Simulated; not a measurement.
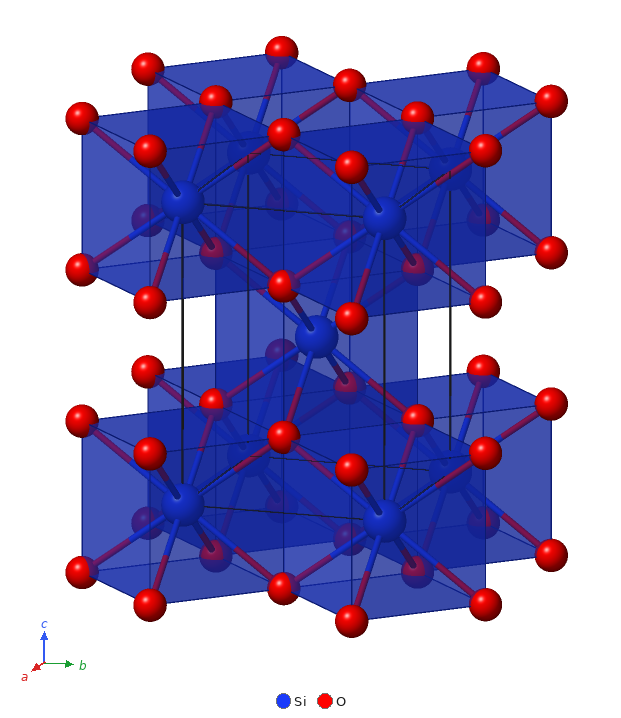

The figure gives a polyhedral picture of the atoms, viewed slightly off an axis. The conventional unit cell is outlined; an atom on or near a face, edge or corner is repeated at each equivalent position. Some neighbours outside the box are added.

SiO$_{2}$, space group I4/mmm (No. 139), a = 3.202 Å, b = 3.202 Å, c = 4.711 Å, α = 90.00°, β = 90.00°, γ = 90.00°. The structure comes from a structure type filled with these elements by a generator (whether the compound takes this form wasn't checked). The cell was then strained or its atoms displaced on purpose. It went into a calculation with the program.

This one geometry was computed with an electronic-structure code (DFT, plane waves, PAW) at three levels of theory: r2SCAN, HSE06 and PBE. It was relaxed with r2SCAN and then strained.

Question: Which level gives the highest pressure at this volume, and what does that say about its equilibrium volume?

Answer: Highest: PBE (-0.8 GPa), which points to the largest equilibrium volume. Lowest, with the smallest volume: HSE06 (-14.8 GPa). Levels within 0.5 GPa of each other can't be told apart.

Question: How does the band gap change with the level of theory?

Answer: PBE: a gap of 1.44 eV, indirect; r2SCAN: a gap of 2.09 eV, indirect; HSE06: a gap of 2.93 eV, indirect.

Question: Collect the results in a table.

Answer:
| level | cutoff (eV) | k-mesh of the run's cell | gap (eV) | pressure (GPa) |
| --- | --- | --- | --- | --- |
| r2SCAN | 500 | 10×10×10 | 2.09 | -10.6 |
| HSE06 | 420 | 6×6×6 | 2.93 | -14.8 |
| PBE | 420 | 10×10×10 | 1.44 | -0.8 |

Gaps are taken on the k-mesh, the band path or extra points of each run.

Wall time of the runs with 3 atoms in the input: PBE single point, 0.57 s; r2SCAN single point, 1.2 s; HSE06 single point, 8.8 s. They ran on 4 threads (processor not recorded). The times give a sense of scale, and aren't a controlled comparison. The program was a development build.
